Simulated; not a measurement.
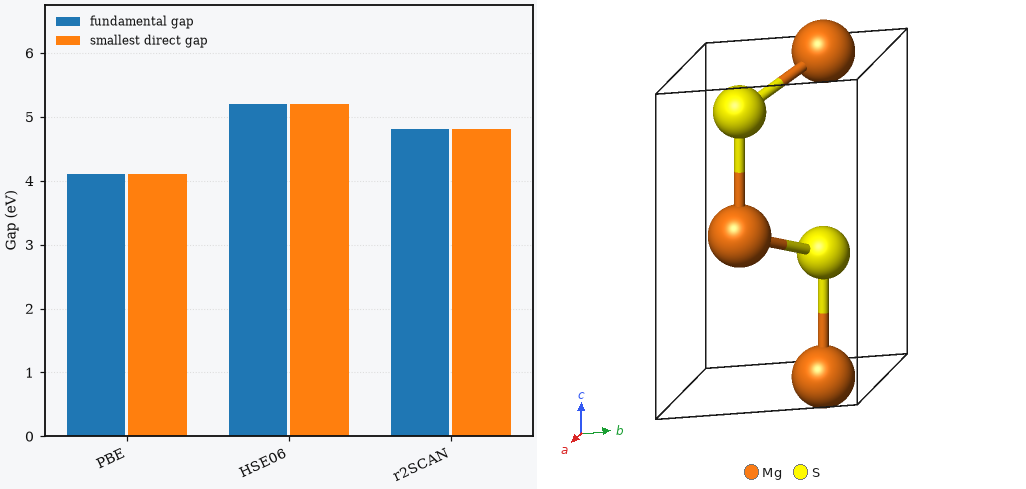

Gaps of MgS, space group P6_3mc, 4 atoms in the cell, wurtzite type, hydrostatic strain −4.0%, at several levels of theory on one cell (plane waves and PAW; edges over the mesh and the special points).

How does the gap depend on the level, and does its kind change?

Answer. In rising order: PBE 4.10 eV, r2SCAN 4.82 eV and HSE06 5.20 eV. It is direct at every level.

Timing: 3 timed runs behind this (inputs of 4 atoms) needed 1.3 to 20 s of wall time each, on 4 threads (processor not recorded). The program was a development build.
